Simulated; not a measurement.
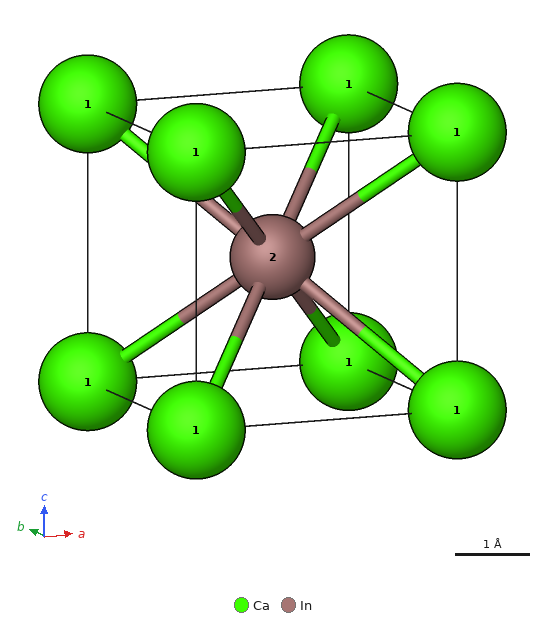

Figure 1. The structure (ball-and-stick view of the cell of the calculation, seen slightly off an axis; atoms are numbered from 1 in the order of the input). An atom can appear more than once, as a periodic image. Near neighbours in the periodic cell (some may lie outside the picture): Ca has 8 In at 3.35 Å; In has 8 Ca at 3.35 Å.

## Band-structure calculation, with input and output: CaIn

CaIn (Pm-3m, 2 atoms in the cell), computed with DFT, PBE, all-electron LAPW, scalar-relativistic, no spin polarisation.

Figures and captions count atoms from 1; the log counts them from 0 in places.

What the program printed
```
Ca: projections on atomic orbitals take those of the free atom 1s2 2s2 2p6 3s2 3p6 4s2, of charge +0.00 (hamiltonian.pseudopotentials.projection_atoms)
In: projections on atomic orbitals take those of the free atom 1s2 2s2 2p6 3s2 3p6 3d10 4s2 4p6 4d10 5s2 5p1, of charge +0.00 (hamiltonian.pseudopotentials.projection_atoms)
LAPW: plane waves up to 6.405 Å⁻¹, error target 5.0e-4 eV per atom; small_component_spin mean_spin; Ca in spheres of 1.578 Å, 10 of its electrons in bands, Dirac shells []; In in spheres of 1.768 Å, 21 of its electrons in bands, Dirac shells [] (how accurate: hamiltonian.pseudopotentials.lapw.basis_error, Limitations)
Engine: dft, x86_64-unknown-linux-gnu
Pseudopotentials: kind: all_electron
Pseudopotential: Ca, LAPW, valence charge 10, lapw/all_electron/scalar/gaussian/Ca, Koelling and Harmon's equation, gaussian nucleus
Pseudopotential: In, LAPW, valence charge 21, lapw/all_electron/scalar/gaussian/In, Koelling and Harmon's equation, gaussian nucleus
Functional definition: PBE
  parameter kappa = 0.804
  parameter beta = 0.06672455060314922
  exchange = pbe_x(kappa = kappa, mu = beta*pi^2/3)
  correlation = pbe_c(beta = beta)
Crystal: 2 atoms, lattice volume = 57.662 Å³
Basis set: ecut = 156.2913356827189 eV, 251 PW (Γ), exchange–correlation at level 2
Bands: 20, of which v1, the nominal top of the filled ones, is band 16 counted from 1 (15 counted from 0)
Symmetry: 48 space group operations
Space group: Pm-3m (ITA 221), of the structure as read, at distance tolerance 3.9e-5 Å
k-points: 56 of 1331
Non-local potential: Ca, projectors of the file, none
Non-local potential: In, projectors of the file, none
Initial density: superposition of atomic densities (chi_scale 0.1, normalization cell, long waves kept (reshape's long-wave potential 0.00 eV rms))
Initial wavefunctions: plane waves of lowest kinetic energy (no species holds an atomic orbital)
Functional: x = pbe(κ = 0.804, μ = 0.2195149727645171), c = pbe(β = 0.06672455060314922)
iter 1 solved again at ethr=4.77e-5 eV; its pass at ethr=1.00e-1 eV (dr2=1.48e-2 eV) is discarded
SCF iter   1: F=—  HF=-178561.450467 eV  |F-HF|=—  |Δ(HF+E_count)|=         —  Δρ=5.43e-3  dr2=1.47e-2  ethr=4.77e-5  ⟨swp⟩=3.2  Hψ=8075  notcnv=0
preconditioner: auto → Kerker (q_TF=auto, 2.460 Å⁻¹)  [metal: Δε(μ)=0.086 eV  Ē_g=12.402 eV  σ=0.050 eV  W_gap=0.37  n_scr=18 (ndim 8)  ℏωp=18.9 eV  f_vac=0.000  D(μ)=1.41/eV (n_scr^D=6)]
SCF iter   2: F=—  HF=-178561.402133 eV  |F-HF|=—  |Δ(HF+E_count)|=   4.83e-2  Δρ=4.89e-3  dr2=2.92e-2  ethr=4.74e-5  ⟨swp⟩=3.0  Hψ=3838  notcnv=0
SCF iter   3: F=—  HF=-178561.400596 eV  |F-HF|=—  |Δ(HF+E_count)|=   1.54e-3  Δρ=3.95e-3  dr2=2.01e-2  ethr=4.74e-5  ⟨swp⟩=2.0  Hψ=3452  notcnv=0
SCF iter   4: F=—  HF=-178561.403376 eV  |F-HF|=—  |Δ(HF+E_count)|=   2.78e-3  Δρ=1.78e-3  dr2=5.32e-3  ethr=4.74e-5  ⟨swp⟩=2.0  Hψ=3460  notcnv=0
SCF iter   5: F=—  HF=-178561.402519 eV  |F-HF|=—  |Δ(HF+E_count)|=         —  Δρ=5.51e-4  dr2=5.54e-4  ethr=1.72e-5  ⟨swp⟩=2.0  Hψ=3473  notcnv=0
the basis was enlarged: its passes take 98.3 KiB over the memory plan, 1 of 1 planned eigensolver slots
iter 6 solved again at ethr=1.14e-7 eV; its pass at ethr=1.79e-6 eV (dr2=3.54e-5 eV) is discarded
SCF iter   6: F=—  HF=-178561.402363 eV  |F-HF|=—  |Δ(HF+E_count)|=   1.56e-4  Δρ=2.26e-4  dr2=3.54e-5  ethr=1.14e-7  ⟨swp⟩=2.0  Hψ=5704  notcnv=0
SCF iter   7: F=—  HF=-178561.402341 eV  |F-HF|=—  |Δ(HF+E_count)|=   2.15e-5  Δρ=1.15e-4  dr2=1.65e-5  ethr=1.14e-7  ⟨swp⟩=2.3  Hψ=3475  notcnv=0
SCF iter   8: F=—  HF=-178561.402343 eV  |F-HF|=—  |Δ(HF+E_count)|=   1.44e-6  Δρ=2.80e-5  dr2=1.01e-6  ethr=5.34e-8  ⟨swp⟩=2.0  Hψ=3452  notcnv=0
SCF iter   9: F=-178561.402342 eV  HF=-178561.402342 eV  |F-HF|=2.76e-9  |Δ(HF+E_count)|=   4.71e-7  Δρ=4.51e-6  dr2=1.36e-8  ethr=3.27e-9  ⟨swp⟩=2.8  Hψ=3498  notcnv=0
SCF 1 converged in 9 iterations: F = -178561.402342 eV  dr2 = 1.36e-8
NSCF: frozen V_eff on 99 k-points
SCF converged after 9 iterations
Free energy (F): -178561.402342 eV
Harris-Foulkes:  -178561.402342 eV  (|F-HF|=2.76e-9)
Internal energy: -178561.392141 eV  (E = F + TS)
E sigma→0 (E₀):  -178561.397242 eV
Entropy (-TS):   -0.010202 eV (-5.101 meV/atom)
Fermi energy:    10.078011 eV
--- Per-component energies (eV) ---
  E_band       = -733.404042
  E_kinetic    = 186646.505855
  E_xc         = -5337.464234
  E_electrostatic = -359870.433762  (all electrons and nuclei)
  E_smearing   = -0.010202  (= −TS)
  E_closure    = 0.000000  (closes the sum)
  E_atoms      = -178555.986749  (free atoms, spherical and without spin; not in F)
  Σ components = -178561.402342   (vs F -178561.402342, Δ=0.00e0)
  Basis errors (estimates in eV, not in F): energy 1.4e-4 per atom: plane waves 1.3e-4 (6.6e-5 summed), levels above the bands 2.1e-38, relativity 6.6e-9, radial functions 1.6e-5, core shells 8.5e-8; eigenvalues (radial functions only) 8.9e-7; not estimated: angular momenta, meshes, grids; target (lapw.basis_error) 5.0e-4; muffin-tin radii Ca 1.578 Å, In 1.768 Å
--- Forces (eV/Å), atoms counted from 1 ---
  atom   1  Ca    -0.00000000     0.00000000     0.00000000
  atom   2  In     0.00000000    -0.00000000     0.00000000
  max |Σ_I F_I| component: 2.42e-31 eV/Å
--- Stress (GPa, compression-positive) ---
        0.001543      -0.000000       0.000000
       -0.000000       0.001543       0.000000
        0.000000       0.000000       0.001543
  P = ⅓ Tr σ = 0.0015 GPa (0.015 kbar)
--- Band table (eV; the first three rows and the last of 56) ---
  k-point 0: bands = ["-105.1256", "-63.5982", "-63.5982", "-63.5982", "-31.2442", "-12.2268", "-12.2268", "-12.2268", "-4.2155", "-4.2155", "-4.1456", "-4.1456", "-4.1456", "2.7714", "11.3160", "11.3160", "13.0429", "13.0429", "13.0429", "14.1883"]
  k-point 1: bands = ["-105.1256", "-63.5983", "-63.5982", "-63.5982", "-31.2438", "-12.2347", "-12.2263", "-12.2263", "-4.2149", "-4.2079", "-4.1474", "-4.1474", "-4.1453", "2.8590", "10.9497", "11.3498", "12.8549", "12.8549", "12.9641", "14.1921"]
  k-point 2: bands = ["-105.1256", "-63.5983", "-63.5982", "-63.5982", "-31.2425", "-12.2558", "-12.2248", "-12.2248", "-4.2131", "-4.1873", "-4.1523", "-4.1523", "-4.1443", "3.1173", "9.9742", "11.4446", "12.5182", "12.5182", "13.1265", "14.2022"]
  k-point 55: bands = ["-105.1255", "-63.5985", "-63.5985", "-63.5985", "-31.2274", "-12.2988", "-12.2988", "-12.2988", "-4.1984", "-4.1969", "-4.1969", "-4.0643", "-4.0643", "7.2370", "8.8352", "8.8352", "9.2038", "13.2704", "13.4051", "13.4051"]
--- Löwdin populations: 2 sites ---
  site symbol       q [e]
     0     Ca     18.3787
     1     In     50.3581
  spilling = 0.003815 (of n_electrons = 69.000000)
```

File dos.tsv
```
# E-E_F[eV]	g_bin_mean(E)[states/eV]	N(E)
# format = dft-dos/2
# fermi_ev = 10.078011
# fermi_mp_grid = 11 11 11
# fermi_mp_shift = 0 0 0
# tetrahedron_fermi_ev = 10.097238
# g_bin_mean(E): the states in a bin one row spacing wide, centred on E, divided by that spacing. States that the method places at a single energy (under output.dos.method: tetrahedron, those of a tetrahedron whose four corners have one energy) are counted whole in the row whose bin holds that energy (on the edge of two bins, in the lower row). The sum of g_bin_mean over a run of rows, times the row spacing, is the number of states from half a spacing under the first of them to half a spacing over the last (a plain sum, not the trapezoid rule).
-14.000000	0.000000e0	2.600000e1
-13.800000	0.000000e0	2.600000e1
-13.600000	0.000000e0	2.600000e1
-13.400000	0.000000e0	2.600000e1
-13.200000	0.000000e0	2.600000e1
-13.000000	0.000000e0	2.600000e1
-12.800000	0.000000e0	2.600000e1
-12.600000	0.000000e0	2.600000e1
-12.400000	0.000000e0	2.600000e1
-12.200000	0.000000e0	2.600000e1
-12.000000	0.000000e0	2.600000e1
-11.800000	0.000000e0	2.600000e1
-11.600000	0.000000e0	2.600000e1
-11.400000	0.000000e0	2.600000e1
-11.200000	0.000000e0	2.600000e1
-11.000000	0.000000e0	2.600000e1
-10.800000	0.000000e0	2.600000e1
-10.600000	0.000000e0	2.600000e1
-10.400000	0.000000e0	2.600000e1
-10.200000	0.000000e0	2.600000e1
-10.000000	0.000000e0	2.600000e1
-9.800000	0.000000e0	2.600000e1
-9.600000	0.000000e0	2.600000e1
-9.400000	0.000000e0	2.600000e1
-9.200000	0.000000e0	2.600000e1
-9.000000	0.000000e0	2.600000e1
-8.800000	0.000000e0	2.600000e1
-8.600000	0.000000e0	2.600000e1
-8.400000	0.000000e0	2.600000e1
-8.200000	0.000000e0	2.600000e1
-8.000000	0.000000e0	2.600000e1
-7.800000	0.000000e0	2.600000e1
-7.600000	0.000000e0	2.600000e1
-7.400000	4.262448e-6	2.600000e1
-7.200000	8.336304e-2	2.600361e1
-7.000000	1.934704e-1	2.603320e1
-6.800000	2.660078e-1	2.608050e1
-6.600000	3.335038e-1	2.614003e1
-6.400000	4.000246e-1	2.621380e1
-6.200000	4.645690e-1	2.629986e1
-6.000000	5.478506e-1	2.640059e1
-5.800000	6.580356e-1	2.652037e1
-5.600000	8.334056e-1	2.666518e1
-5.400000	1.057033e0	2.686225e1
-5.200000	9.899019e-1	2.706764e1
-5.000000	9.351185e-1	2.726028e1
-4.800000	8.780439e-1	2.744122e1
-4.600000	8.097202e-1	2.761118e1
-4.400000	5.101244e-1	2.774620e1
-4.200000	3.378603e-1	2.782911e1
-4.000000	2.411759e-1	2.788569e1
-3.800000	1.660411e-1	2.792602e1
-3.600000	1.191231e-1	2.795392e1
-3.400000	8.128040e-2	2.797401e1
-3.200000	5.516775e-2	2.798674e1
-3.000000	2.129648e-1	2.801179e1
-2.800000	2.962584e-1	2.806259e1
-2.600000	3.731753e-1	2.812869e1
-2.400000	4.881838e-1	2.821425e1
-2.200000	5.962066e-1	2.832331e1
-2.000000	7.172255e-1	2.845369e1
-1.800000	8.970375e-1	2.861148e1
-1.600000	1.293796e0	2.882942e1
-1.400000	1.598724e0	2.911590e1
-1.200000	1.901296e0	2.952977e1
-1.000000	1.407895e0	2.980314e1
-0.800000	1.428915e0	3.011884e1
-0.600000	1.064197e0	3.034215e1
-0.400000	1.171770e0	3.055628e1
-0.200000	1.024698e0	3.079042e1
0.000000	9.699684e-1	3.098047e1
0.200000	9.653315e-1	3.117273e1
0.400000	9.788033e-1	3.137802e1
0.600000	9.372828e-1	3.156179e1
0.800000	1.016995e0	3.175511e1
1.000000	1.327983e0	3.198548e1
1.200000	1.455651e0	3.227208e1
1.400000	1.505338e0	3.256076e1
1.600000	1.691544e0	3.288464e1
1.800000	3.574035e0	3.333353e1
2.000000	2.974854e0	3.406815e1
2.200000	3.661666e0	3.474835e1
2.400000	2.524650e0	3.539526e1
2.600000	1.260931e0	3.575276e1
2.800000	1.173924e0	3.594946e1
3.000000	2.027040e0	3.627674e1
3.200000	3.459333e0	3.675729e1
3.400000	2.654697e0	3.748273e1
3.600000	1.895566e0	3.792137e1
3.800000	1.263079e0	3.824098e1
4.000000	1.731479e0	3.847243e1
4.200000	1.687218e0	3.886983e1
4.400000	2.284954e0	3.923362e1
4.600000	2.006138e0	3.972381e1
4.800000	5.383727e-1	4.000000e1
5.000000	0.000000e0	4.000000e1
5.200000	0.000000e0	4.000000e1
5.400000	0.000000e0	4.000000e1
5.600000	0.000000e0	4.000000e1
5.800000	0.000000e0	4.000000e1
6.000000	0.000000e0	4.000000e1
6.200000	0.000000e0	4.000000e1
6.400000	0.000000e0	4.000000e1
6.600000	0.000000e0	4.000000e1
6.800000	0.000000e0	4.000000e1
7.000000	0.000000e0	4.000000e1
7.200000	0.000000e0	4.000000e1
7.400000	0.000000e0	4.000000e1
7.600000	0.000000e0	4.000000e1
7.800000	0.000000e0	4.000000e1
8.000000	0.000000e0	4.000000e1
```

File populations.tsv
```
# site	symbol	l	j	q
# orbitals = lowdin
# n_electrons = 69.000000
# spilling = 0.003815
# projection_atom_Ca: 1s2 2s2 2p6 3s2 3p6 4s2
# projection_atom_In: 1s2 2s2 2p6 3s2 3p6 3d10 4s2 4p6 4d10 5s2 5p1
0	Ca	0_1S	-	1.999976
0	Ca	0_2S	-	1.998544
0	Ca	0_3S	-	1.961147
0	Ca	0_4S	-	0.432343
0	Ca	1_2P	-	5.999978
0	Ca	1_3P	-	5.986709
1	In	0_1S	-	1.999999
1	In	0_2S	-	1.999973
1	In	0_3S	-	1.999591
1	In	0_4S	-	1.994219
1	In	0_5S	-	1.616709
1	In	1_2P	-	6.000000
1	In	1_3P	-	5.999977
1	In	1_4P	-	5.997200
1	In	1_5P	-	2.758149
1	In	2_3D	-	10.000000
1	In	2_4D	-	9.992260
```

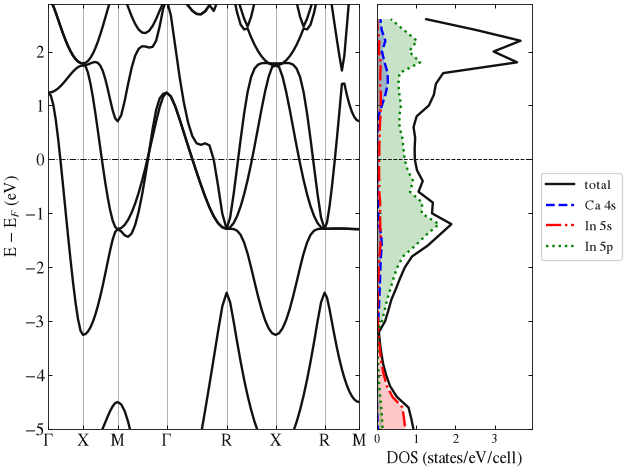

Figure 2. Band structure along Γ–X–M–Γ–R–X–R–M and density of states (projected on atomic shells), with energies from the Fermi level. Bands cross the Fermi level: a metal at this level of theory.

This output came from the following input.

Input file
```yaml
crystal:
  lattice:
    - [3.8633421246, 0.0, 0.0]
    - [0.0, 3.8633421246, 0.0]
    - [0.0, 0.0, 3.8633421246]
  atoms:
    - { symbol: Ca, position: [0.0, 0.0, 0.0] }
    - { symbol: In, position: [0.5, 0.5, 0.5] }
kpoints:
  mp_grid: { grid: [11, 11, 11] }
  band_path:
    path:
      - [0.0, 0.0, 0.0]
      - [0.0, 0.5, 0.0]
      - [0.5, 0.5, 0.0]
      - [0.0, 0.0, 0.0]
      - [0.5, 0.5, 0.5]
      - [0.0, 0.5, 0.0]
      - [0.5, 0.5, 0.5]
      - [0.5, 0.5, 0.0]
    npoints: 14
scf:
  occupations: { method: fermi_dirac, width: 0.05 }
hamiltonian:
  xc: pbe
  pseudopotentials: { kind: all_electron, lapw: { basis_error: 0.0005 } }
output:
  forces: true
  stress: true
  eigenvalues: true
  populations: true
  dos: { projected: true, de: 0.2, e_range: [-14, 8] }
```

Launched with:
```bash
dft run input.yaml --threads 1 --pin off --max-ram 2048MiB --backend cpu --events-out ev --progress --plain --runs-dir out
```

Key numbers

```json
{"quantity": "outcome", "value": "converged"}
{"quantity": "space group (tolerance 0.01 Å)", "value": "Pm-3m (221)"}
{"quantity": "electrons in bands (core shells apart)", "value": "31"}
{"quantity": "free energy", "value": "−178561.4023 eV"}
{"quantity": "Fermi energy", "value": "10.078 eV"}
{"quantity": "pressure", "value": "0.00 GPa"}
{"quantity": "electronic character", "value": "metal"}
{"quantity": "largest force (length of the vector)", "value": "under 0.001 eV/Å"}
{"quantity": "hardware", "value": "1 thread of AMD EPYC (Zen 3), 32 GiB of memory available, shared host"}
{"quantity": "wall time", "value": "14 s"}
{"quantity": "peak memory", "value": "0.38 GiB"}
```
